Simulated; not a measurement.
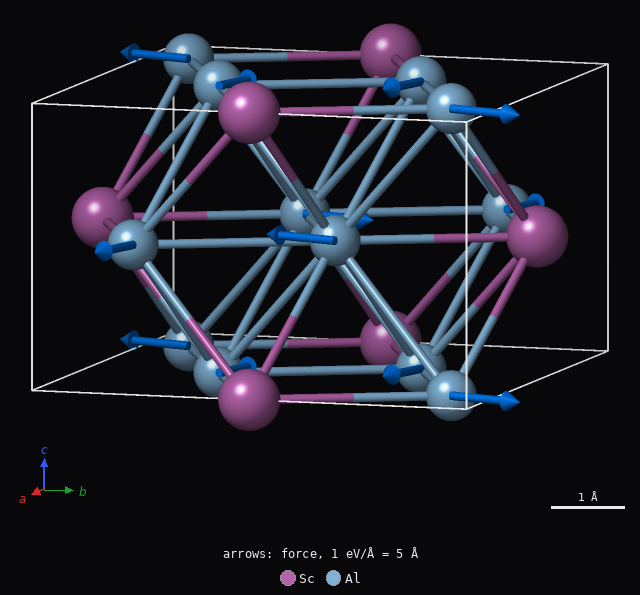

Starting geometry of a crystal of ScAl4 (a generated structure, set up in C2/m) (coarse preliminary run) with the computed forces as blue arrows. Style: ball-and-stick. Shown: the conventional cell (2 times the calculation's cell), slightly off an axis. Lengths and directions refer to the drawn axes.

Computed with DFT PBE, scalar-relativistic, plane waves, PAW. Set-up: plane-wave cutoff 420 eV; k-point mesh 6 × 6 × 4; occupations gaussian; smearing width 0.1 eV; no spin polarisation; cell and atoms relaxed; force threshold 0.04 eV/Å; at most 70 steps.

> What follows when this structure is relaxed?

It isn't relaxed: the largest force vector, on Al atoms, is 0.24 eV/Å. The final displacements follow the starting forces only in part (cosine between the two patterns 0.76). Over 3 accepted moves (4 points after the start) the energy falls by 49.5 meV per atom. Largest force component: 0.21 eV/Å at the start, 0.029 eV/Å at the end. The pressure goes from 8.64 to −0.08 GPa. At 1 point the geometry stayed and the basis and grid were re-selected for the new cell (energy shift of 1.1 meV per atom at most each time). The largest moves relative to the cell, 0.042 Å, are those of Al atoms. Sc stays in place. The drawn cell changes as follows: a 6.354 → 6.634 Å (+4.4 %), b 6.336 → 6.689 Å (+5.6 %), c 4.020 → 4.003 Å (−0.4 %), γ 90.1° → 90.6°; the volume changes by +9.7 %. Among the contacts that change: Al–Al 2.838 → 3.038 Å, Al–Sc 2.838 → 2.998 Å, Al–Sc 2.838 → 2.974 Å, Al–Al 2.838 → 2.973 Å. The space group, which depends on the tolerance, stays C2/m (No. 12). The run took 20 s on 1 thread of Arm Neoverse V2, on a shared host, peak memory 0.36 GiB.
